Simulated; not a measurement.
## Run report: Cs₂PtH₆, geometry relaxation (part 1 of 3)

- system: Cs₂PtH₆ (Amm2, 9 atoms in the cell)
- method: DFT, PBEsol, plane waves, PAW, no spin polarisation

The structure was built on a prototype by a generator; it need not be a known phase.

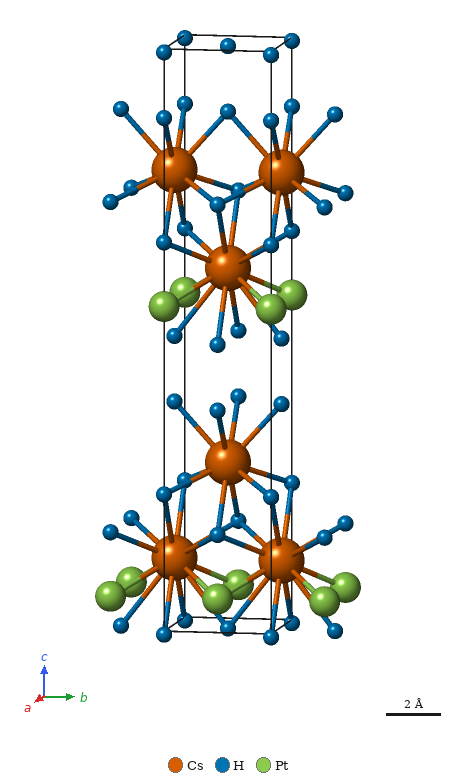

The starting structure (ball-and-stick view of the cell 2 times as large as that of the calculation, set on its symmetry axes, seen slightly off an axis; bonded neighbours outside the cell are drawn too).

**Summary**

| quantity | value |
| --- | --- |
| outcome | converged |
| space group (tolerance 0.01 Å) | Amm2 (38) |
| electrons treated | 42 |
| free energy | −23649.1113 eV |
| Fermi energy | 7.448 eV |
| band gap | none (metallic) |
| pressure | −0.03 GPa |
| final volume | 140.12 Å³ |
| largest force (length of the vector) at the end | 0.005 eV/Å |
| final cell | a = 3.712 Å, b = 10.201 Å, c = 10.201 Å, α = 21.27°, β = 90.00°, γ = 90.00° |
| hardware | 4 threads of Arm Neoverse V2, 112 GiB of memory available, shared host |
| wall time | 2.8 min (CPU time 11 min) |
| peak memory | 0.63 GiB |

**Notes**

Spin–orbit coupling is left out, which matters for Pt.

**Input file**
```yaml
crystal:
  lattice:
    - [4.08581136, 0.0, 0.0]
    - [0.0, 2.0249414, 10.91283964]
    - [0.0, -2.0249414, 10.91283964]
  atoms:
    - { symbol: Cs, position: [0.5, 0.2198655, 0.2198655] }
    - { symbol: Cs, position: [0.5, 0.885991, 0.885991] }
    - { symbol: H, position: [0.5, 0.50504, 0.50504] }
    - { symbol: H, position: [0.5, 0.617569, 0.617569] }
    - { symbol: H, position: [0.0, 0.0058915, 0.0058915] }
    - { symbol: H, position: [0.0, 0.1187795, 0.1187795] }
    - { symbol: H, position: [0.0, 0.3324215, 0.3324215] }
    - { symbol: H, position: [0.0, 0.765142, 0.765142] }
    - { symbol: Pt, position: [0.0, 0.4423, 0.4423] }
kpoints:
  mp_grid: { grid: [6, 6, 6] }
hamiltonian:
  xc: pbesol
scf:
  occupations: { method: fermi_dirac, width: 0.03 }
relax:
  f_tol: 0.01
  cell: {}
  max_steps: 120
output:
  write_density: true
  write_potential: true
  elf: true
  volumetric_format: npy
```

Launched with:
```bash
dft run input.yaml --threads 4 --pin off --max-ram 4608MiB --backend cpu --events-out ev --progress --plain --runs-dir out
```

**What the program printed**
```
basis.fft_grid_basis auto: the FFT boxes are laid along the combinations [[1, 0, 0], [0, 1, 0], [0, -1, 1]] of the cell's own vectors, 4.086, 11.099 and 4.050 Å long. The dense box has 30×75×30 points. Along the cell's own vectors, as sized, it would have 30×75×75, 2.50 times as many. Of the 4 symmetry operations that the crystal satisfies within crystal.symmetry.tolerance (time reversal apart; of a slab, those that keep its plane) the dense box along the cell's own vectors carries 4, and the one as laid loses 2 of those. basis.fft_grid_basis: typed keeps the cell's own vectors: state it where this run's energies or levels are differenced outside the engine with another run's, or held beside a run that keeps those vectors. Those combinations have planes normal to reciprocal vector 3, as the cell's own vectors have. Each planar average written beside output.write_density, output.write_potential has a row for each plane of the box: 30. The volumetric files lie along those combinations, not along the cell's own vectors: a cube or XSF file states them, and fields.json those of NumPy files.
Engine: dft, aarch64-unknown-linux-gnu
Pseudopotentials: kind: paw
Pseudopotential: Cs, paw, valence charge 9, recommended cutoff 420 eV (normal), Cs.paw
Pseudopotential: H, paw, valence charge 1, recommended cutoff 420 eV (normal), H.paw
Pseudopotential: Pt, paw, valence charge 18, recommended cutoff 420 eV (normal), Pt.paw
Functional definition: PBEsol
  exchange = pbesol_x
  correlation = pbesol_c
Crystal: 9 atoms, lattice volume = 180.575 Å³
Basis set: ecut = 420 eV, 3527 PW (Γ), FFT grids on a1, a2, −a2+a3, exchange–correlation on 60×150×60 points (8 copies of the dense FFT grid, shifted against one another)
Bands: 30, of which v1, the nominal top of the filled ones, is band 21 counted from 1 (20 counted from 0)
Symmetry: 4 space group operations
Space group: Amm2 (ITA 38), of the structure as read, at distance tolerance 5.7e-5 Å
k-points: 52 of 216 (time reversal used)
Non-local potential: Cs, projectors of the file, l = 0: 3, l = 1: 2, l = 2: 2, l = 3: 2
Non-local potential: H, projectors of the file, l = 0: 2, l = 1: 1
Non-local potential: Pt, projectors of the file, l = 0: 3, l = 1: 2, l = 2: 2, l = 3: 1
PAW form: soft (Blöchl's): semilocal exchange-correlation on the pseudo side does not see the compensation charge
PAW frozen core: Cs, regenerated for the run's functional, and the local potential with it (the file was generated under x = pbe(κ = 0.804, μ = 0.2195149727645171), c = pbe(β = 0.06672455060314922))
PAW frozen core: Pt, regenerated for the run's functional, and the local potential with it (the file was generated under x = pbe(κ = 0.804, μ = 0.2195149727645171), c = pbe(β = 0.06672455060314922))
PAW one-centre angular grid: Cs, 194 points (default); XC on 64 Gauss nodes
PAW one-centre angular grid: H, 110 points (default); XC on 64 Gauss nodes
PAW one-centre angular grid: Pt, 590 points (default); XC on 64 Gauss nodes
Initial density: superposition of atomic densities (neutral atoms: chi_scale 0, normalization atom), corrected by the library's trained network
Initial wavefunctions: pseudopotential atomic-orbital guess
Functional: x = pbesol(κ = 0.804, μ = 0.12345679012345678), c = pbesol(β = 0.046)
SCF iter   1: F=—  HF=-23639.992573 eV  |F-HF|=—  |Δ(HF+E_count)|=         —  Δρ=6.49e-3  dr2=1.87e-1  ethr=1.77e-3  ⟨swp⟩=7.6  Hψ=8206  notcnv=0  defer=14
preconditioner: auto → LDOS  [metal: Δε(μ)=0.007 eV  Ē_g=8.131 eV  σ=0.030 eV  W_gap=0.06  n_scr=28 (ndim 8)  ℏωp=15.1 eV  f_vac=0.036  D(μ)=8.04/eV (n_scr^D=66)  β→1.0]
SCF iter   2: F=—  HF=-23639.981980 eV  |F-HF|=—  |Δ(HF+E_count)|=   1.06e-2  Δρ=3.93e-3  dr2=6.47e-2  ethr=4.46e-4  ⟨swp⟩=2.9  Hψ=2729  notcnv=0  defer=123
SCF iter   3: F=—  HF=-23639.978860 eV  |F-HF|=—  |Δ(HF+E_count)|=   3.12e-3  Δρ=1.90e-3  dr2=1.91e-2  ethr=1.54e-4  ⟨swp⟩=2.4  Hψ=2569  notcnv=0  defer=125
SCF iter   4: F=—  HF=-23639.976790 eV  |F-HF|=—  |Δ(HF+E_count)|=   2.07e-3  Δρ=7.69e-4  dr2=2.35e-3  ethr=4.54e-5  ⟨swp⟩=2.0  Hψ=2583  notcnv=0  defer=125
SCF iter   5: F=—  HF=-23639.976484 eV  |F-HF|=—  |Δ(HF+E_count)|=   3.06e-4  Δρ=2.39e-4  dr2=2.12e-4  ethr=5.60e-6  ⟨swp⟩=2.7  Hψ=2365  notcnv=0  defer=125
SCF iter   6: F=—  HF=-23639.976470 eV  |F-HF|=—  |Δ(HF+E_count)|=   1.40e-5  Δρ=9.33e-5  dr2=2.73e-5  ethr=5.04e-7  ⟨swp⟩=2.0  Hψ=1886  notcnv=0  defer=125
SCF iter   7: F=—  HF=-23639.976462 eV  |F-HF|=—  |Δ(HF+E_count)|=   8.11e-6  Δρ=4.31e-5  dr2=5.42e-6  ethr=6.49e-8  ⟨swp⟩=2.7  Hψ=2443  notcnv=0  defer=125
SCF iter   8: F=—  HF=-23639.976461 eV  |F-HF|=—  |Δ(HF+E_count)|=   7.26e-7  Δρ=1.56e-5  dr2=6.85e-7  ethr=1.29e-8  ⟨swp⟩=2.0  Hψ=1899  notcnv=0  defer=125
SCF iter   9: F=—  HF=-23639.976461 eV  |F-HF|=—  |Δ(HF+E_count)|=   5.93e-9  Δρ=6.69e-6  dr2=1.40e-7  ethr=1.63e-9  ⟨swp⟩=2.1  Hψ=2071  notcnv=0  defer=125
SCF iter  10: F=-23639.976461 eV  HF=-23639.976461 eV  |F-HF|=1.93e-8  |Δ(HF+E_count)|=   1.43e-8  Δρ=2.76e-6  dr2=2.91e-8  ethr=2.38e-10  ⟨swp⟩=7.2  Hψ=8226  notcnv=0
SCF 1 converged in 10 iterations: F = -23639.976461 eV  dr2 = 2.91e-8
  greatest PAW one-centre occupation: 1.000 electrons in one spin orbital (limit 2), on the Pt atom at site 8 (counted from 0), in its partial waves of l = 0
relax step   1: F+E_penalty+E_count = -23639.97646119 eV  Δ(F+E_penalty+E_count) = +0.000e0 eV  max|allowed force component| = 1.782e0 eV/Å  Δτ_max = 0.0000 Å  P = -4.908 GPa  Ω = 180.575 Å³  (10 SCF iters, dr2 threshold 1.00e-7 eV, accepted)
Crystal: 9 atoms, lattice volume = 170.469 Å³
Basis set: ecut = 420 eV, 3349 PW (Γ), FFT grids on a1, a2, −a2+a3, exchange–correlation on 60×150×60 points (8 copies of the dense FFT grid, shifted against one another)
Initial density: handed on by an earlier stage of this run
Initial wavefunctions: those handed on with the density
SCF iter   1: F=—  HF=-23641.741288 eV  |F-HF|=—  |Δ(HF+E_count)|=         —  Δρ=2.50e-2  dr2=3.88e0  ethr=3.10e-3  ⟨swp⟩=5.8  Hψ=6521  notcnv=0
preconditioner: auto → LDOS  [metal: Δε(μ)=0.013 eV  Ē_g=8.264 eV  σ=0.030 eV  W_gap=0.11  n_scr=24 (ndim 8)  ℏωp=15.6 eV  f_vac=0.020  D(μ)=10.23/eV (n_scr^D=92)  β→1.0]
SCF iter   2: F=—  HF=-23641.451942 eV  |F-HF|=—  |Δ(HF+E_count)|=   2.89e-1  Δρ=2.02e-2  dr2=1.38e0  ethr=3.10e-3  ⟨swp⟩=2.7  Hψ=3431  notcnv=0  defer=125
SCF iter   3: F=—  HF=-23641.341677 eV  |F-HF|=—  |Δ(HF+E_count)|=   1.10e-1  Δρ=1.13e-2  dr2=8.13e-1  ethr=3.10e-3  ⟨swp⟩=2.0  Hψ=2184  notcnv=0  defer=125
SCF iter   4: F=—  HF=-23641.269395 eV  |F-HF|=—  |Δ(HF+E_count)|=   7.23e-2  Δρ=4.51e-3  dr2=8.00e-2  ethr=1.94e-3  ⟨swp⟩=2.0  Hψ=1810  notcnv=0  defer=125
SCF iter   5: F=—  HF=-23641.266694 eV  |F-HF|=—  |Δ(HF+E_count)|=   2.70e-3  Δρ=2.55e-3  dr2=2.38e-2  ethr=1.90e-4  ⟨swp⟩=2.0  Hψ=1977  notcnv=0  defer=128
SCF iter   6: F=—  HF=-23641.264101 eV  |F-HF|=—  |Δ(HF+E_count)|=   2.59e-3  Δρ=1.02e-3  dr2=3.12e-3  ethr=5.67e-5  ⟨swp⟩=1.7  Hψ=1516  notcnv=0  defer=128
SCF iter   7: F=—  HF=-23641.263726 eV  |F-HF|=—  |Δ(HF+E_count)|=   3.76e-4  Δρ=5.44e-4  dr2=9.81e-4  ethr=7.42e-6  ⟨swp⟩=2.4  Hψ=2293  notcnv=0  defer=128
SCF iter   8: F=—  HF=-23641.263581 eV  |F-HF|=—  |Δ(HF+E_count)|=   1.45e-4  Δρ=1.79e-4  dr2=1.84e-4  ethr=2.34e-6  ⟨swp⟩=2.0  Hψ=1704  notcnv=0  defer=128
SCF iter   9: F=—  HF=-23641.263571 eV  |F-HF|=—  |Δ(HF+E_count)|=   1.02e-5  Δρ=6.57e-5  dr2=2.36e-5  ethr=4.38e-7  ⟨swp⟩=1.0  Hψ=1467  notcnv=0  defer=128
SCF iter  10: F=—  HF=-23641.263570 eV  |F-HF|=—  |Δ(HF+E_count)|=   1.45e-6  Δρ=2.00e-5  dr2=1.30e-6  ethr=5.63e-8  ⟨swp⟩=1.3  Hψ=1451  notcnv=0  defer=128
SCF iter  11: F=-23641.263569 eV  HF=-23641.263569 eV  |F-HF|=1.30e-7  |Δ(HF+E_count)|=   8.58e-8  Δρ=8.50e-6  dr2=2.05e-7  ethr=2.14e-9  ⟨swp⟩=8.8  Hψ=9359  notcnv=0
SCF 2 converged in 11 iterations: F = -23641.263569 eV  dr2 = 2.05e-7
relax step   2: F+E_penalty+E_count = -23641.26356930 eV  Δ(F+E_penalty+E_count) = -1.287e0 eV  max|allowed force component| = 1.996e0 eV/Å  Δτ_max = 0.1950 Å  P = -4.642 GPa  Ω = 170.469 Å³  energy of the carried Pulay correction = +3.125e-3 eV  (11 SCF iters, dr2 threshold 9.00e-7 eV, accepted)
[... from here on the SCF iterations and repeated set-up lines of each step are left out, up to the last step ...]
SCF 3 converged in 12 iterations: F = -23642.266582 eV  dr2 = 3.97e-7
relax step   3: F+E_penalty+E_count = -23642.26658215 eV  Δ(F+E_penalty+E_count) = -1.003e0 eV  max|allowed force component| = 2.024e0 eV/Å  Δτ_max = 0.1902 Å  P = -4.234 GPa  Ω = 162.683 Å³  energy of the carried Pulay correction = +5.657e-3 eV  (12 SCF iters, dr2 threshold 9.00e-7 eV, accepted)
SCF 4 converged in 9 iterations: F = -23643.070860 eV  dr2 = 8.81e-7
relax step   4: F+E_penalty+E_count = -23643.07085967 eV  Δ(F+E_penalty+E_count) = -8.043e-1 eV  max|allowed force component| = 1.129e0 eV/Å  Δτ_max = 0.1955 Å  P = -3.834 GPa  Ω = 155.927 Å³  energy of the carried Pulay correction = +7.951e-3 eV  (9 SCF iters, dr2 threshold 9.00e-7 eV, accepted)
SCF 5 converged in 9 iterations: F = -23643.740956 eV  dr2 = 7.46e-7
relax step   5: F+E_penalty+E_count = -23643.74095564 eV  Δ(F+E_penalty+E_count) = -6.701e-1 eV  max|allowed force component| = 1.229e0 eV/Å  Δτ_max = 0.1958 Å  P = -2.595 GPa  Ω = 145.631 Å³  energy of the carried Pulay correction = +1.163e-2 eV  (9 SCF iters, dr2 threshold 9.00e-7 eV, accepted)
SCF 6 converged in 9 iterations: F = -23644.147778 eV  dr2 = 1.49e-7
relax step   6: F+E_penalty+E_count = -23644.14777793 eV  Δ(F+E_penalty+E_count) = -4.068e-1 eV  max|allowed force component| = 1.873e0 eV/Å  Δτ_max = 0.1951 Å  P = -1.816 GPa  Ω = 140.588 Å³  energy of the carried Pulay correction = +1.352e-2 eV  (9 SCF iters, dr2 threshold 9.00e-7 eV, accepted)
SCF 7 converged in 9 iterations: F = -23644.621981 eV  dr2 = 2.96e-7
relax step   7: F+E_penalty+E_count = -23644.62198067 eV  Δ(F+E_penalty+E_count) = -4.742e-1 eV  max|allowed force component| = 2.472e0 eV/Å  Δτ_max = 0.1921 Å  P = -1.316 GPa  Ω = 137.909 Å³  energy of the carried Pulay correction = +1.455e-2 eV  (9 SCF iters, dr2 threshold 9.00e-7 eV, accepted)
SCF 8 converged in 9 iterations: F = -23645.167465 eV  dr2 = 1.36e-7
relax step   8: F+E_penalty+E_count = -23645.16746484 eV  Δ(F+E_penalty+E_count) = -5.455e-1 eV  max|allowed force component| = 2.563e0 eV/Å  Δτ_max = 0.1940 Å  P = -0.643 GPa  Ω = 136.245 Å³  energy of the carried Pulay correction = +1.519e-2 eV  (9 SCF iters, dr2 threshold 9.00e-7 eV, accepted)
SCF 9 converged in 8 iterations: F = -23645.650327 eV  dr2 = 7.70e-7
relax step   9: F+E_penalty+E_count = -23645.65032661 eV  Δ(F+E_penalty+E_count) = -4.829e-1 eV  max|allowed force component| = 1.433e0 eV/Å  Δτ_max = 0.1969 Å  P = +0.365 GPa  Ω = 135.144 Å³  energy of the carried Pulay correction = +1.562e-2 eV  (8 SCF iters, dr2 threshold 9.00e-7 eV, accepted)
SCF 10 converged in 9 iterations: F = -23646.175245 eV  dr2 = 1.33e-7
relax step  10: F+E_penalty+E_count = -23646.17524512 eV  Δ(F+E_penalty+E_count) = -5.249e-1 eV  max|allowed force component| = 1.606e0 eV/Å  Δτ_max = 0.1919 Å  P = -0.101 GPa  Ω = 135.082 Å³  energy of the carried Pulay correction = +1.565e-2 eV  (9 SCF iters, dr2 threshold 9.00e-7 eV, accepted)
SCF 11 converged in 10 iterations: F = -23646.768428 eV  dr2 = 9.33e-8
relax step  11: F+E_penalty+E_count = -23646.76842777 eV  Δ(F+E_penalty+E_count) = -5.932e-1 eV  max|allowed force component| = 1.098e0 eV/Å  Δτ_max = 0.1948 Å  P = -1.139 GPa  Ω = 133.451 Å³  energy of the carried Pulay correction = +1.629e-2 eV  (10 SCF iters, dr2 threshold 9.00e-7 eV, accepted)
SCF 12 converged in 10 iterations: F = -23647.519631 eV  dr2 = 7.55e-8
relax step  12: F+E_penalty+E_count = -23647.51963082 eV  Δ(F+E_penalty+E_count) = -7.512e-1 eV  max|allowed force component| = 2.123e0 eV/Å  Δτ_max = 0.1952 Å  P = -0.940 GPa  Ω = 129.896 Å³  energy of the carried Pulay correction = +1.773e-2 eV  (10 SCF iters, dr2 threshold 9.00e-7 eV, accepted)
SCF 13 converged in 9 iterations: F = -23648.262756 eV  dr2 = 2.76e-7
relax step  13: F+E_penalty+E_count = -23648.26275611 eV  Δ(F+E_penalty+E_count) = -7.431e-1 eV  max|allowed force component| = 9.208e-1 eV/Å  Δτ_max = 0.1947 Å  P = -0.852 GPa  Ω = 127.036 Å³  energy of the carried Pulay correction = +1.890e-2 eV  (9 SCF iters, dr2 threshold 9.00e-7 eV, accepted)
SCF 14 converged in 9 iterations: F = -23648.729730 eV  dr2 = 3.24e-7
relax step  14: F+E_penalty+E_count = -23648.72973004 eV  Δ(F+E_penalty+E_count) = -4.670e-1 eV  max|allowed force component| = 6.521e-1 eV/Å  Δτ_max = 0.1936 Å  P = +1.095 GPa  Ω = 124.912 Å³  energy of the carried Pulay correction = +1.979e-2 eV  (9 SCF iters, dr2 threshold 9.00e-7 eV, accepted)
SCF 15 converged in 6 iterations: F = -23649.009706 eV  dr2 = 7.70e-7
relax step  15: F+E_penalty+E_count = -23649.00970592 eV  Δ(F+E_penalty+E_count) = -2.800e-1 eV  max|allowed force component| = 2.051e-1 eV/Å  Δτ_max = 0.1978 Å  P = +2.479 GPa  Ω = 127.769 Å³  energy of the carried Pulay correction = +1.860e-2 eV  (6 SCF iters, dr2 threshold 9.00e-7 eV, accepted)
SCF 16 converged in 8 iterations: F = -23649.075201 eV  dr2 = 1.80e-7
relax step  16: F+E_penalty+E_count = -23649.07520120 eV  Δ(F+E_penalty+E_count) = -6.550e-2 eV  max|allowed force component| = 8.605e-1 eV/Å  Δτ_max = 0.1273 Å  P = +1.787 GPa  Ω = 136.428 Å³  energy of the carried Pulay correction = +1.512e-2 eV  (8 SCF iters, dr2 threshold 9.00e-7 eV, accepted)
SCF 17 converged in 7 iterations: F = -23649.109332 eV  dr2 = 2.39e-7
relax step  17: F+E_penalty+E_count = -23649.10933151 eV  Δ(F+E_penalty+E_count) = -3.413e-2 eV  max|allowed force component| = 3.802e-1 eV/Å  Δτ_max = 0.0908 Å  P = -0.595 GPa  Ω = 140.546 Å³  energy of the carried Pulay correction = +1.353e-2 eV  (7 SCF iters, dr2 threshold 9.00e-7 eV, accepted)
SCF 18 converged in 6 iterations: F = -23649.119753 eV  dr2 = 1.92e-7
```
